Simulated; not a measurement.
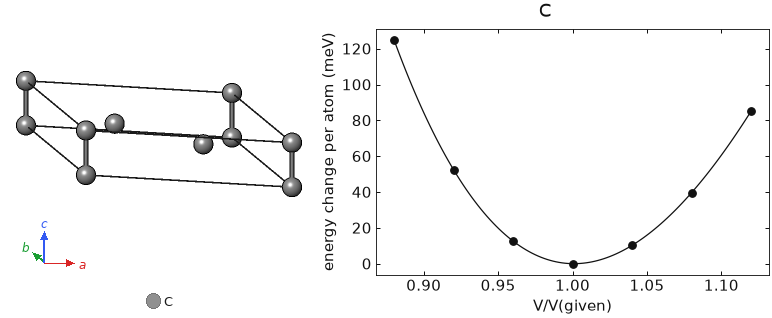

Plotted: energy change per atom against V/V(given) for C, space group P6/mmm (No. 191). The conventional cell is drawn beside the plot.

Starting cell:
```
CELL_PARAMETERS angstrom
5.92159 0.00000 0.00000
-2.96079 5.12824 0.00000
0.00000 0.00000 1.28275
ATOMIC_POSITIONS crystal
C 0.00000 0.00000 0.00000
C 0.33333 0.66667 0.50000
C 0.66667 0.33333 0.50000
```

How it was computed, with an electronic-structure code: plane-wave DFT, scalar-relativistic PAW made under PBE with cores redone for the functional, no dispersion; the given relaxed cell is scaled uniformly, energy at zero smearing counts from the unscaled cell, pressure at the given Fermi-Dirac smearing is positive in compression. Level: PBEsol, no spin polarisation.

- wave cutoff: 420 eV
- smearing width: 0.1 eV
- k mesh: 7×7×27

V(given) is 12.98 Å³/atom.

From this curve and the settings, what does the calculation give for the pressure at the same points?

The pressure falls from 28.04 GPa at V/V(given) 0.88 to −16.24 GPa at 1.12, and changes sign near 1.00.

| V/V(given) | pressure (GPa) |
| --- | --- |
| 0.88 | 28.04 |
| 0.92 | 17.05 |
| 0.96 | 7.87 |
| 1.00 | 0.18 |
| 1.04 | −6.27 |
| 1.08 | −11.69 |
| 1.12 | −16.24 |

Time and hardware: 7 timed runs behind this (PBEsol equation of state; inputs of 3 atoms) took 1.1 to 1.7 s of wall time each (median 1.6 s), on 2 threads of Arm Neoverse V2. The hosts were shared, so the times are rough. The program was a development build.
